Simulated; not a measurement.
A series of calculations on HC$_{32}$

Part 1: Relaxation

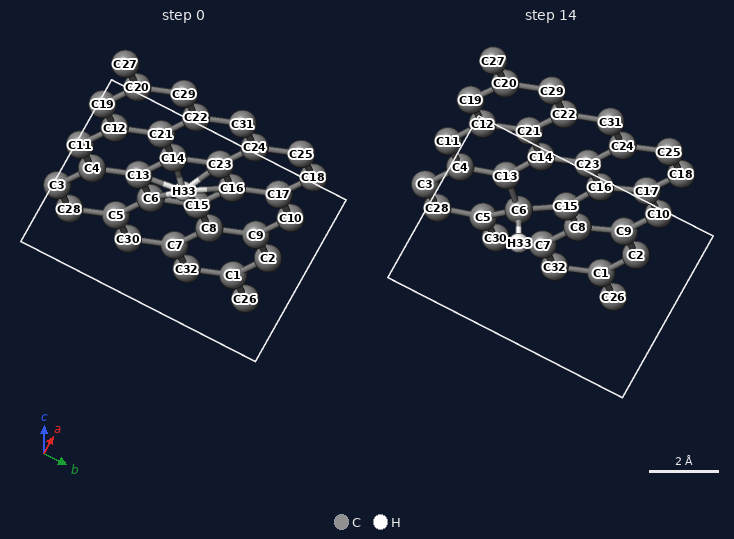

The structure of a slab of composition HC32 before (left) and after (right) a relaxation, at one scale.

A ball-and-stick model of the cell of the calculation, outlined in the plane, without the vacuum (origin shifted), seen from a free direction.

It is H on graphene monolayer, set down by a guess. The run prepares the start of a later molecular dynamics calculation, from a guessed geometry.

These are results of DFT PBE, scalar-relativistic, plane waves, PAW, not measurements. (plane-wave cutoff 420 eV; k-point mesh 2 × 2 × 1; occupations fermi dirac; smearing width 0.05 eV; collinear spin; atoms relaxed in a fixed cell; force threshold 0.08 eV/Å; at most 25 steps)

> Summarise the run.

After 14 geometry steps the energy has fallen by 3.996 eV per cell of the calculation. Largest force component: 2.1 eV/Å at the start, 0.018 eV/Å at the end. The atom that moves furthest relative to the structure's centre is H33 (1.79 Å at 47° to the normal (−c side)). By element the largest moves are H 1.79 Å, C 0.41 Å. The cell stays as it was. Some distances before and after: C23–H33 1.526 → 3.239 Å, C14–H33 1.488 → 2.915 Å, C16–H33 1.498 → 2.915 Å, C13–H33 1.419 → 2.073 Å. Among the angles between lasting bonds that change: C5–C6–H33 167.1° → 103.5°, C13–C6–H33 60.6° → 103.4°, C5–C6–C13 120.0° → 114.8°. The program noted that the starting moments weren't kept. The run took 2.9 min on 4 threads of Intel(R) Xeon(R) Platinum 8488C (Sapphire Rapids), with other jobs on the host, peak memory 2.3 GiB.

Limits of the set-up: the program's low-accuracy preset was used.

Part 2: Dynamics

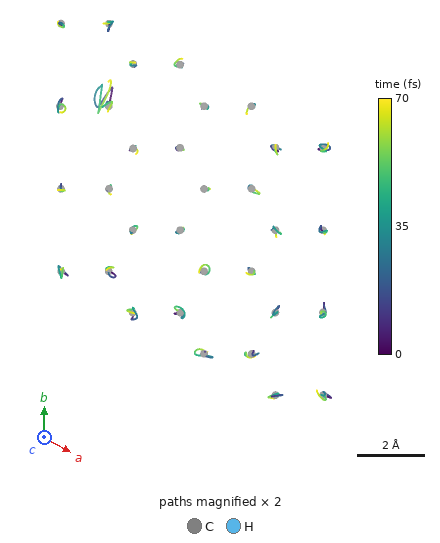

Molecular dynamics of H on graphene monolayer (33 atoms in the cell), 70 fs long. Lines trace each atom's path, coloured by time; spheres stand at the starting positions. The excursions are magnified 2 times. Seen along the c axis in the simulation cell, with the vacuum cut short.

All numbers below come from an electronic-structure code, DFT PBE, scalar-relativistic, plane waves, PAW. Set-up: plane-wave cutoff 420 eV; k-point mesh 2 × 2 × 1; Fermi-Dirac smearing 0.05 eV; spin collinear; low-accuracy preset; Nosé-Hoover thermostat (NVT); set temperature 1200 K; time step 0.5 fs; thermostat time 50.0 fs.

Describe the motion.

Root-mean-square distances from the starting positions over the second half, with the common drift of all atoms taken out: H 0.31 Å, C 0.17 Å. The run lasts only 70 fs, too short to tell vibration from diffusion. The conserved quantity stays between 0 and 0.39 meV per atom of its start. A straight-line fit has a slope that amounts to +0.12 meV per atom over 70 fs (0.1 % of the mean kinetic energy), its mean offset in the second half is 0.3 %, and the ripple about the line is 0.3 % of the kinetic energy's fluctuation. With a drift under 2 % and a ripple under 7 %, the integration is accurate.

Limits of the set-up: the k-point mesh may be coarse for a cell with partly filled bands; the program's low-accuracy preset was used.

Cost: 28 min on 4 threads of Intel(R) Xeon(R) Platinum 8488C (Sapphire Rapids), with other jobs on the host, peak memory 2.3 GiB.

Part 3: Dynamics

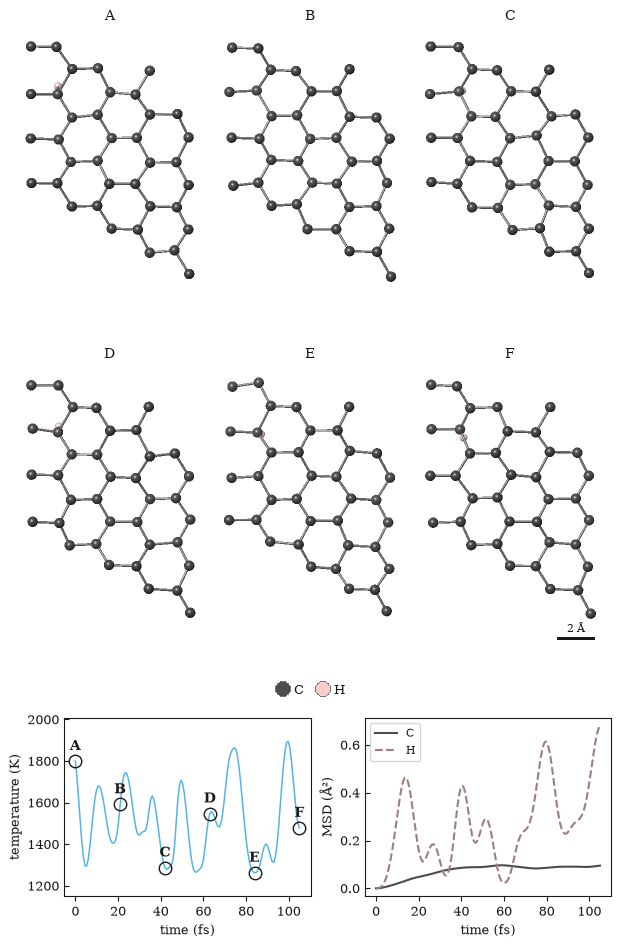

A Born-Oppenheimer molecular dynamics run of H on graphene monolayer (33 atoms in the cell), 105 fs long. It starts from the last geometry of an earlier run, with fresh velocities. Frames (A at 0 fs, B at 21 fs, C at 42 fs, D at 63 fs, E at 84 fs, F at 105 fs) and the history of the run. Style: ball-and-stick. Shown: the simulation cell, with the vacuum cut short, along the c axis. Bonds to atoms that aren't drawn are left out.

Theory: DFT PBE, scalar-relativistic, plane waves, PAW. Run with plane-wave cutoff 420 eV; k-point mesh 2 × 2 × 1; Fermi-Dirac smearing 0.05 eV; spin collinear; low-accuracy preset; constant energy (NVE); velocities drawn for 1800 K; time step 0.75 fs.

Input file:
```yaml
accuracy: low
crystal:
  lattice:
    - [9.864, 0.0, 0.0]
    - [-4.932, 8.542475, 0.0]
    - [0.0, 0.0, 11.0]
  atoms:
    - { symbol: C, position: [0.0040625, 0.00611711, 0.11805089] }
    - { symbol: C, position: [0.16752823, 0.08654887, 0.11373335] }
    - { symbol: C, position: [-0.00155722, 0.24800619, 0.10252861] }
    - { symbol: C, position: [0.1761509, 0.33130645, 0.0793297] }
    - { symbol: C, position: [0.00049066, 0.49316127, 0.11094134] }
    - { symbol: C, position: [0.16980498, 0.57734204, 0.07146917] }
    - { symbol: C, position: [0.00035169, 0.75483586, 0.10772388] }
    - { symbol: C, position: [0.1619321, 0.83308587, 0.10292658] }
    - { symbol: C, position: [0.25972412, 0.00487043, 0.1067113] }
    - { symbol: C, position: [0.4206037, 0.08939142, 0.1027934] }
    - { symbol: C, position: [0.25295723, 0.2461225, 0.07413165] }
    - { symbol: C, position: [0.42309045, 0.33773878, 0.06816227] }
    - { symbol: C, position: [0.26090736, 0.49445056, 0.07958805] }
    - { symbol: C, position: [0.42320471, 0.5907608, 0.07296365] }
    - { symbol: C, position: [0.26155124, 0.76150041, 0.09864743] }
    - { symbol: C, position: [0.42576, 0.84782907, 0.08418806] }
    - { symbol: C, position: [0.5119876, 0.0093534, 0.09811895] }
    - { symbol: C, position: [0.67841155, 0.08728538, 0.09727631] }
    - { symbol: C, position: [0.49732424, 0.24794632, 0.11388236] }
    - { symbol: C, position: [0.6618023, 0.33007678, 0.10813331] }
    - { symbol: C, position: [0.51266029, 0.50731873, 0.06146908] }
    - { symbol: C, position: [0.67201159, 0.58851267, 0.08509491] }
    - { symbol: C, position: [0.50416099, 0.75484444, 0.07129812] }
    - { symbol: C, position: [0.66343473, 0.82168723, 0.09828623] }
    - { symbol: C, position: [0.75401519, -0.00209503, 0.08056159] }
    - { symbol: C, position: [0.91108091, 0.08969555, 0.10350528] }
    - { symbol: C, position: [0.75721426, 0.25467291, 0.10404674] }
    - { symbol: C, position: [0.92571311, 0.33398339, 0.0935125] }
    - { symbol: C, position: [0.75622516, 0.4940587, 0.09329679] }
    - { symbol: C, position: [0.9231571, 0.58019074, 0.09898491] }
    - { symbol: C, position: [0.75493148, 0.75756941, 0.10098205] }
    - { symbol: C, position: [0.92951799, 0.84822394, 0.11664691] }
    - { symbol: H, position: [0.17040158, 0.62245187, -0.0305506], spin: 1.0 }
magnetization:
  spin_polarized: true
basis:
  ecutwfc: 420.0
kpoints:
  mp_grid: { grid: [2, 2, 1] }
hamiltonian:
  xc: pbe
scf:
  occupations: { method: fermi_dirac, width: 0.05 }
  lower_state_search: "off"
md:
  timestep: 0.75
  n_steps: 140
  ensemble: nve
  temperature: 1800.0
  initial_velocities: maxwell_boltzmann
  seed: 879268
```

Command:
```bash
dft run input.yaml --threads 4 --pin off --max-ram 10240MiB --backend cpu --events-out ev --progress --plain --runs-dir out
```

Q: What do the frames and curves show?

A: The mean temperature in the second half is 1511 K (standard deviation 200 K). The potential energy in the second half lies on average 36.5 meV per atom above the first frame. In the second half of the run the atoms are, in the root-mean-square, this far from where they began (common drift taken out): H 0.56 Å, C 0.30 Å. The run lasts only 105 fs, too short to tell vibration from diffusion.

Limits of the set-up: the program's low-accuracy preset was used.

Cost: 31 min on 4 threads of Intel(R) Xeon(R) Platinum 8488C (Sapphire Rapids) (shared host), peak memory 2.3 GiB.
